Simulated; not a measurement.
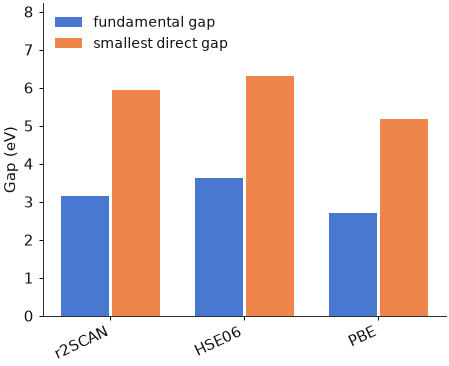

Gaps of BeS, space group I-4m2, 2 atoms in the cell, zincblende type, epitaxial (xy) strain +4.0%, at several levels of theory on one cell (plane waves and PAW; edges over the mesh and the special points).

Question: How does the gap depend on the level, and does its kind change?

Answer: In rising order: PBE 2.70 eV, r2SCAN 3.14 eV and HSE06 3.64 eV. It is indirect at every level.

Time and hardware: 3 timed runs behind this (inputs of 2 atoms) took 2.5 to 24 s of wall time each, on 2 threads of AMD EPYC 7B13 (Zen 3). The hosts were shared with other jobs. The program was a development build.
